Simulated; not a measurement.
## ZnSe: Wannier-function calculation (part 2 of 2)

The same run, continued: ZnSe (4 atoms in the cell); maximally localised Wannier functions of PBE bands, plane waves, PAW, no spin polarisation; cutoff 420 eV, 6×6×4 k-mesh, Fermi–Dirac smearing of 0.02 eV. The structure was built on a prototype by a generator. The geometry comes from this level: r2SCAN. It belongs to a series of runs on one base structure; here: metal d and anion p.

Geometry of the input (Å; fractional positions):
```
3.7797  0.0000  0.0000
-1.8898  3.2733  0.0000
0.0000  0.0000  6.1319
Zn 0.0000  0.0000  0.0000
Zn 0.0000  0.0000  0.5000
Se 0.3333  0.6667  0.2500
Se 0.6667  0.3333  0.7500
```

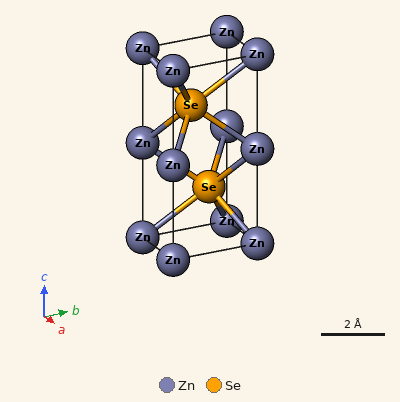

**Figure 1.** The input geometry (ball-and-stick view of the cell of the calculation, seen slightly off an axis).

**File v_z.tsv, continued**
```
2.043966	6.813177e0	-3.459696e0
2.180230	6.805951e0	-3.242090e0
2.316495	6.720870e0	-3.203966e0
2.452759	6.520818e0	-3.450635e0
2.589023	5.988668e0	-4.193093e0
2.725288	5.229772e0	-5.198777e0
2.861552	4.569907e0	-6.054533e0
2.997817	4.199566e0	-6.527683e0
3.134081	4.199566e0	-6.527683e0
3.270345	4.569907e0	-6.054533e0
3.406610	5.229772e0	-5.198777e0
3.542874	5.988668e0	-4.193093e0
3.679138	6.520818e0	-3.450635e0
3.815403	6.720870e0	-3.203966e0
3.951667	6.805951e0	-3.242090e0
4.087932	6.813177e0	-3.459696e0
4.224196	6.799263e0	-3.770466e0
4.360460	6.847679e0	-4.012243e0
4.496725	6.888439e0	-4.155809e0
4.632989	6.896996e0	-4.185089e0
4.769254	6.871950e0	-4.097334e0
4.905518	6.819478e0	-3.903374e0
5.041782	6.798687e0	-3.616645e0
5.178047	6.821371e0	-3.328367e0
5.314311	6.769385e0	-3.200966e0
5.450575	6.649704e0	-3.273430e0
5.586840	6.301155e0	-3.762210e0
5.723104	5.615803e0	-4.692095e0
5.859369	4.871830e0	-5.664161e0
5.995633	4.341769e0	-6.347204e0
```

**File wannier.spreads.toml**
```
omega_i_ang2 = 20.209233066807542
omega_d_ang2 = 0.08137437926013748
omega_od_ang2 = 1.1113528522646943
omega_total_ang2 = 21.401960298332373
least_projectability = 0.6778523951795407
b_vectors_match_mmn = true
n_iter = 79
converged = true
rejected_fitted_steps = 1

[[wannier]]
r = [0.00003672757705379039, -0.0000002166986357484069, -0.0000011834044529610654]
spread = 0.33471142158765615

[[wannier]]
r = [0.00003679506068832758, -0.00000018216898468986653, 3.0659494566629935]
spread = 0.3347168573797834

[[wannier]]
r = [-0.00002195192597567825, 0.00005599738585792857, 3.065955141291378]
spread = 0.35094732389263505

[[wannier]]
r = [-0.000020589873376658364, 0.00005605061768208847, -0.000006246946822663117]
spread = 0.3510574672223488

[[wannier]]
r = [-0.000022353136918818247, -0.00005575732006410315, 3.0659411332382875]
spread = 0.35113379729503436

[[wannier]]
r = [-0.000023238908137786352, -0.00005561087078525124, 0.000008243422869352689]
spread = 0.3513207956324899

[[wannier]]
r = [0.000041502509934055394, -0.00000036212064045162913, -0.0000009595658762556726]
spread = 0.4358963737613384

[[wannier]]
r = [0.000041742081688796055, -0.00000007900399022315447, 3.0659491326139725]
spread = 0.43605590563366015

[[wannier]]
r = [0.000031762351250470386, 0.000000093237315898545, 0.00000015754936477004165]
spread = 0.43733230354508246

[[wannier]]
r = [0.000031928989108011116, -0.00000005675918239618861, 3.065948653576375]
spread = 0.4374653152071044

[[wannier]]
r = [0.11703286293009643, 2.0613281744513023, 1.5329743816385313]
spread = 2.7894331119780595

[[wannier]]
r = [2.0067569633524855, 1.2120765619807847, 4.598923025965984]
spread = 2.789435016999704

[[wannier]]
r = [1.7675488833840862, 0.970184562406053, 4.598923038999287]
spread = 2.790845904306366

[[wannier]]
r = [-0.12239697793280672, 2.3030005339972828, 1.5329743843358885]
spread = 2.7908475231598926

[[wannier]]
r = [0.00008186296702162054, 2.1821919950424595, 1.5329743345632527]
spread = 3.2103805678530986

[[wannier]]
r = [1.8899168446884733, 1.0910979053776964, 4.598923084778657]
spread = 3.210380612876591

[[curvature_check]]
after_line_search = 11
omega_tilde_before_ang2 = 1.1928352465039713
krylov_steps = 60
lowest_ritz_value_ang2 = -3.4959161638753765e-6
residual_ang2 = 4.485414630198576e-19
settled = true
first_negative_step = 7
curvature_along_ang2 = -3.500263874970438e-6
angle_rad = 0.29901546345218166
omega_tilde_after_ang2 = 1.1928350373194805
outcome = "escaped"

[[curvature_check]]
after_line_search = 29
omega_tilde_before_ang2 = 1.1928335958928595
krylov_steps = 57
lowest_ritz_value_ang2 = -0.000830378779574939
residual_ang2 = 4.366270441857709e-15
settled = true
first_negative_step = 12
curvature_along_ang2 = -0.000830378779574939
angle_rad = 0.16347863278714844
omega_tilde_after_ang2 = 1.1928050016559248
outcome = "escaped"

[[curvature_check]]
after_line_search = 79
omega_tilde_before_ang2 = 1.1927272315248318
krylov_steps = 58
lowest_ritz_value_ang2 = -1.0864670486670793e-6
residual_ang2 = 1.0965987793003057e-14
settled = true
first_negative_step = 33
curvature_along_ang2 = -1.0864670486670787e-6
angle_rad = 0.0
omega_tilde_lowest_ang2 = 1.1927272315248318
outcome = "no-descent"
```

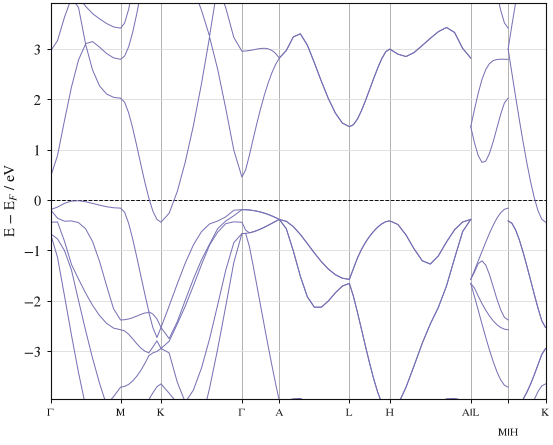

**Figure 2.** Band structure along Γ–M–K–Γ–A–L–H–A|L–M|H–K, with energies from the Fermi level. Bands cross the Fermi level: a metal at this level of theory.

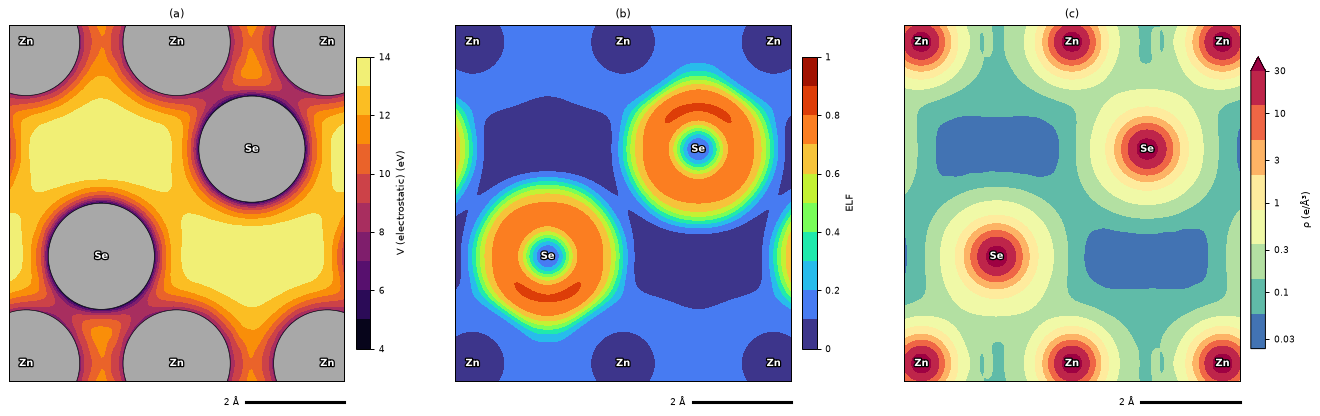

**Figure 3.** (a) electrostatic potential energy of an electron; (b) ELF; (c) valence electron density on the (110) plane of the conventional cell. Grey discs, where drawn, cover atomic cores. The plane passes through Zn and Se nuclei. Zn–Se (2.67 Å): ρ at the midpoint is about 0.31 e/Å³; the ELF peaks at about 0.80 in the valence shell of Se, 0.9 Å from its nucleus, and drops to about 0.15 between the two atoms. Away from the nuclei the density in this plane falls to 0.02 e/Å³ at its lowest. Outside the cores the potential energy rises away from the atoms and is highest about 2.2 Å from the nearest atoms; outside the discs it spans about 9 eV, and its zero is arbitrary. The plotted fields are those of the smooth pseudo-waves, so they aren't physical inside the PAW spheres.

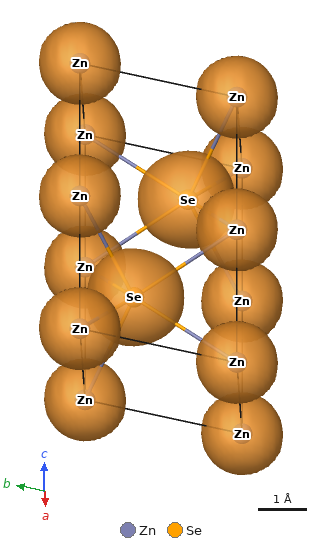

**Figure 4.** Isosurface of the valence pseudo-density at 0.5 e/Å³ (orange), seen at an oblique angle. Sticks mark near contacts. The outline is the cell set on symmetry axes. At this value the density breaks into separate islands; it holds about 80 % of the electrons treated as valence. It is pinched off along the Zn–Se (2.67 Å) contacts. On the grid the lowest density along these lines, outside the cores, is 0.28 e/Å³ (Zn–Se, 2.67 Å).

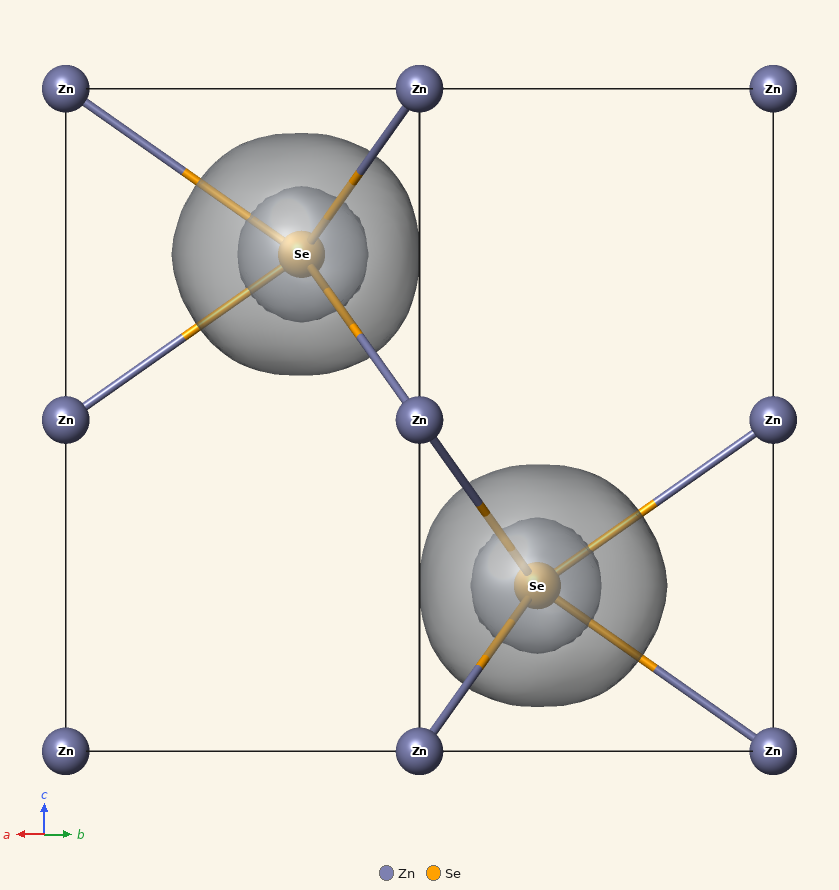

**Figure 5.** Isosurface of the electron localisation function at 0.7 (grey), seen along [110]. Core shells and regions of very low density are left out. Sticks mark near contacts. The outline is the cell set on symmetry axes. Profiles from the grid: Zn–Se (2.67 Å): the ELF peaks at about 0.80 in the valence shell of Se, 0.9 Å from its nucleus, and drops to about 0.15 between the two atoms.

The run behind this (4 atoms in its input) needed 20 s (wall time) on 4 threads of AMD EPYC (Zen 3), with a peak memory of 0.47 GiB. Command: `dft run input.yaml --threads 4 --pin off --max-ram 3686MiB --backend cpu --events-out ev --progress --plain --runs-dir out`. The host was shared with other jobs. The program was a development build.
